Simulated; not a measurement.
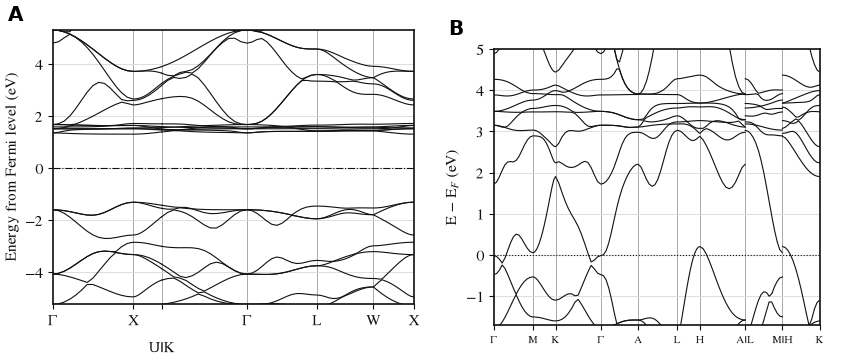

Two computed band structures (energies from the Fermi level, put mid-gap where there is a gap).

Match each plot to its system.
1. LaN, space group P-6m2, 2 atoms in the cell, WC type; PBEsol, the program
2. LaCl3, space group Fm-3m (No. 225), 4 atoms in the cell, BiF3 type; PBEsol, the program

A is 2 (LaCl3: gap 2.6 eV, path Γ–X–U|K–Γ–L–W–X); B is 1 (LaN: metal, path Γ–M–K–Γ–A–L–H–A|L–M|H–K).

Timing: of two timed runs behind this (PBEsol single point; inputs of 2 to 4 atoms), the shorter took 6.7 s of wall time and the longer 7.7 s, on 4 threads (processor not recorded). The program was a development build.
